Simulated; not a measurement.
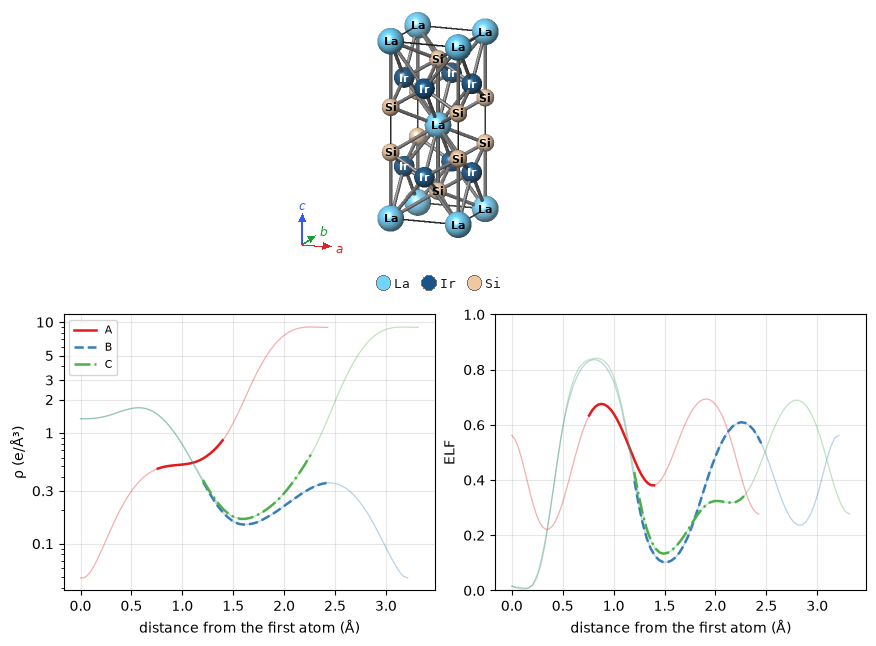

Figure. LaSi₂Ir₂. Valence charge density (pseudo) and electron localisation function along straight lines between neighbouring atoms. Thin, pale parts lie inside the atomic spheres. The structure is drawn too.

Space group I4/mmm; a generated structure, not necessarily the stable one; computed without spin polarisation.

These are results of an electronic-structure code, DFT PBE, scalar-relativistic, plane waves, PAW, not measurements.

In a PAW calculation such maps are meaningful between the atoms, not at the nuclei.

### Which curve belongs to which contact (La–Ir, La–Si and Si–Ir)? The first atom named is at distance zero.

Curve A: Si–Ir (2.43 Å): ρ is about 0.6 e/Å³ halfway; the ELF peaks at about 0.70 in the valence shell of Si, 0.9 Å from its nucleus, and is about 0.45 at the midpoint. Curve B: La–Si (3.21 Å): the density is about 0.15 e/Å³ at the midpoint; the ELF peaks at about 0.60 in the valence shell of Si, 1.0 Å from its nucleus, and drops to about 0.10 between the two atoms. Curve C: La–Ir (3.32 Å): the density is about 0.17 e/Å³ at the midpoint; the ELF is about 0.20 at the midpoint (no localised pair shows between them).

The PBE cell relaxation behind this (5 atoms in its input) took 11 s of wall time on 8 threads of Intel Xeon 6975P-C (Granite Rapids), with a peak memory of 0.76 GiB. The command was `dft run input.yaml --threads 8 --pin off --max-ram 14336MiB --backend cpu --events-out ev --progress --plain --runs-dir out`. The host was shared with other jobs. The program was a development build.
